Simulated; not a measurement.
Consider In₁₆Sb₁₅N.

Input

```
crystal:
  lattice:
    - [6.4128956102, -6.4128956102, -6.4128956102]
    - [-6.4128956102, -6.4128956102, 6.4128956102]
    - [-6.4128956102, 6.4128956102, -6.4128956102]
  atoms:
    - { symbol: In, position: [0.7017223003, -0.0482776997, 0.2017223003] }
    - { symbol: In, position: [0.7460482171, 0.2535160465, 0.0] }
    - { symbol: In, position: [0.7574678294, 0.5039517829, 0.7539517829] }
    - { symbol: In, position: [0.5, -0.0039517829, 0.5035160465] }
    - { symbol: In, position: [0.7460482171, 0.75, 0.5035160465] }
    - { symbol: In, position: [0.5, 0.2535160465, 0.2460482171] }
    - { symbol: In, position: [0.5, 0.5482776997, 0.0] }
    - { symbol: In, position: [0.2539517829, 0.0074678294, 0.7539517829] }
    - { symbol: In, position: [0.5, 0.75, 0.7982776997] }
    - { symbol: In, position: [0.2425321706, 0.2464839535, 0.4964839535] }
    - { symbol: In, position: [0.2539517829, 0.5039517829, 0.2574678294] }
    - { symbol: In, position: [0.0035160465, -0.0039517829, 0.0] }
    - { symbol: In, position: [0.2982776997, 0.75, 0.0] }
    - { symbol: In, position: [-0.0035160465, 0.2464839535, 0.7425321706] }
    - { symbol: In, position: [-0.0035160465, 0.4925321706, 0.4964839535] }
    - { symbol: In, position: [0.0035160465, 0.75, 0.2460482171] }
    - { symbol: "N", position: [0.5, 0.75, 0.0] }
    - { symbol: Sb, position: [0.5, -0.0090513972, 0.7564544602] }
    - { symbol: Sb, position: [0.5, 0.25, 0.5] }
    - { symbol: Sb, position: [0.2564544602, 0.75, 0.2409486028] }
    - { symbol: Sb, position: [0.5, 0.5064544602, 0.2409486028] }
    - { symbol: Sb, position: [0.2564544602, -0.0090513972, 0.0] }
    - { symbol: Sb, position: [0.2590513972, 0.2655058574, 0.7590513972] }
    - { symbol: Sb, position: [0.0, 0.75, 0.5] }
    - { symbol: Sb, position: [0.2590513972, 0.5090513972, 0.5155058574] }
    - { symbol: Sb, position: [-0.0155058574, -0.0064544602, 0.2435455398] }
    - { symbol: Sb, position: [0.0, 0.25, 0.0] }
    - { symbol: Sb, position: [0.7409486028, 0.75, 0.7564544602] }
    - { symbol: Sb, position: [0.0155058574, 0.5090513972, 0.7590513972] }
    - { symbol: Sb, position: [0.7435455398, -0.0064544602, 0.4844941426] }
    - { symbol: Sb, position: [0.7435455398, 0.2344941426, 0.2435455398] }
    - { symbol: Sb, position: [0.7409486028, 0.5064544602, 0.0] }
basis:
  ecutwfc: 420
kpoints:
  mp_grid: { grid: [4, 4, 4] }
  band_path: { path: [[0.0, 0.0, 0.0], [-0.5, -0.5, -0.5]], npoints: 1 }
hamiltonian:
  xc: pbesol
scf:
  occupations: { method: gaussian, width: 0.1 }
  n_extra_bands: 19
output:
  forces: true
  stress: true
  eigenvalues: true
  write_density: true
  write_potential: true
  elf: true
  volumetric_format: npy
```

Launched as:

```sh
dft run input.yaml --threads 8 --pin off --max-ram 22528MiB --backend cpu --events-out ev --progress --plain --runs-dir out
```

Below, planes, directions and counts refer to the conventional cell (a = 12.83 Å, b = 12.83 Å, c = 12.83 Å, α = 90.00°, β = 90.00°, γ = 90.00°).

Space group I-43m; a generated structure, not necessarily the stable one.

These are results of DFT PBEsol, scalar-relativistic, plane waves, PAW, not measurements.

What will maps of the valence pseudo-density and electron localisation function show?

Answer. In–N (2.24 Å): the density is about 0.51 e/Å³ at the midpoint; the ELF peaks at about 0.85 in the valence shell of N, 0.7 Å from its nucleus, and is about 0.25 at the midpoint (no shared electron pair shows on this line).
In–Sb (2.83 Å): the density is about 0.35 e/Å³ at the midpoint; the ELF peaks at about 0.65 between the atoms.

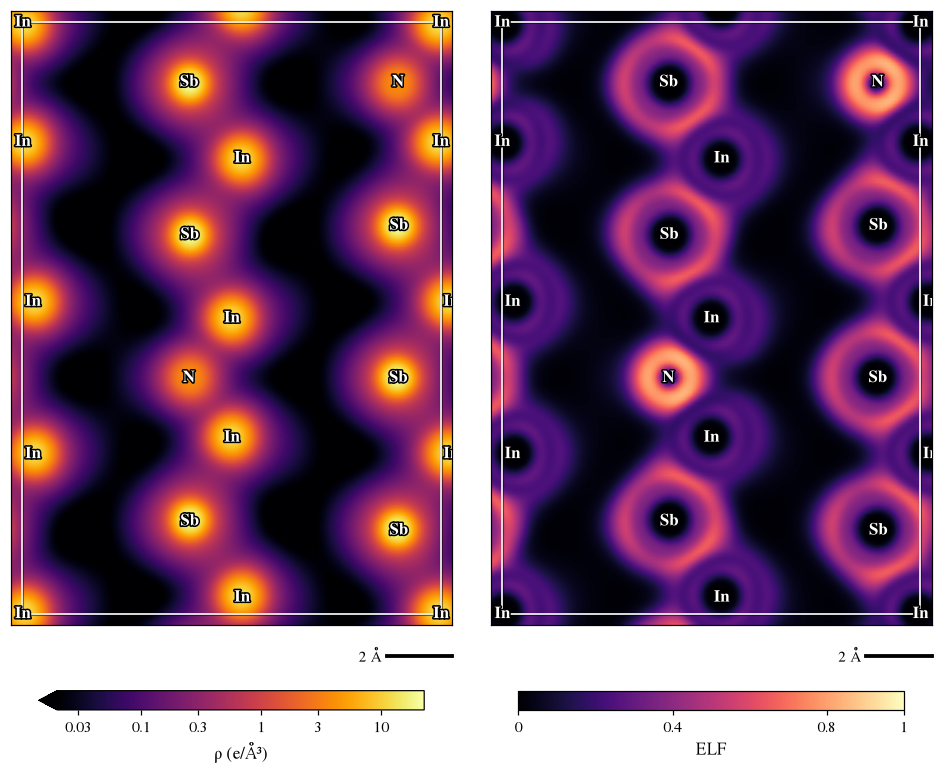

Computed valence pseudo-density and electron localisation function on the (011̄) plane of the conventional cell, in this order. 

The density is the valence pseudo-density of a PAW calculation; it isn't the true density close to the nuclei.

Cost: the run behind this (32 atoms in its input) took 78 s of wall time on 8 threads of Arm Neoverse V1, with a peak memory of 7.3 GiB. The host was shared, so the time is rough. The program was a development build.
